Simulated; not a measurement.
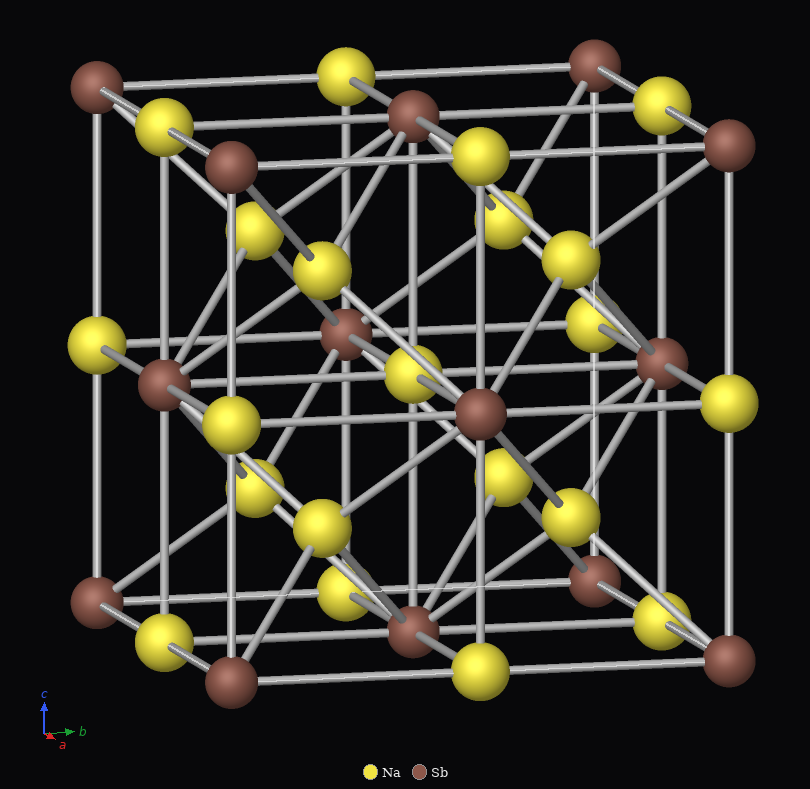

Crystal structure, ball-and-stick style, seen slightly off an axis. Lines trace the edges of the drawn cell (a repeat of the simulation cell).

Na3Sb, a = 7.424 Å, b = 7.424 Å, c = 7.519 Å, α = 90.00°, β = 90.00°, γ = 90.00°. Strictly the space group is I4/mmm (No. 139, within 0.01 Å). It is a distorted form of a face-centred cubic structure, space group Fm-3m (No. 225) within 0.25 Å: D0₃ (BiF₃ or Fe₃Al type). The model was built from a structure type filled with these elements by a generator (whether the compound takes this form wasn't checked). The cell was then strained or its atoms displaced on purpose. The program was used for an electronic-structure calculation on it.

This one geometry was computed with an electronic-structure code (DFT, plane waves, PAW) at three levels of theory: PBE, r2SCAN and HSE06. It was relaxed with r2SCAN and then strained.

**How does the band gap change with the level of theory?**

PBE: a gap of 0.50 eV, direct; HSE06: a gap of 1.10 eV, direct; r2SCAN: a gap of 1.15 eV, direct.

**Collect the results in a table.**

| level | cutoff (eV) | k-mesh of the run's cell | gap (eV) | pressure (GPa) |
| --- | --- | --- | --- | --- |
| PBE | 420 | 6×6×6 | 0.50 | 0.7 |
| r2SCAN | 500 | 6×6×6 | 1.15 | 0.1 |
| HSE06 | 420 | 4×4×4 | 1.10 | 0.2 |

Gaps are taken on the k-mesh, the band path or extra points of each run.

Wall times with 4 atoms in the input: PBE single point, 3.7 s; r2SCAN single point, 6.9 s; HSE06 single point, 79 s. They ran on 4 threads of AMD EPYC (Zen 3). Launch command: `dft run input.yaml --threads 4 --pin off --max-ram 4608MiB --backend cpu --events-out ev --progress --plain --runs-dir out`. The times give a sense of scale, and aren't a controlled comparison. The hosts were shared, so the times are rough. The program was a development build.
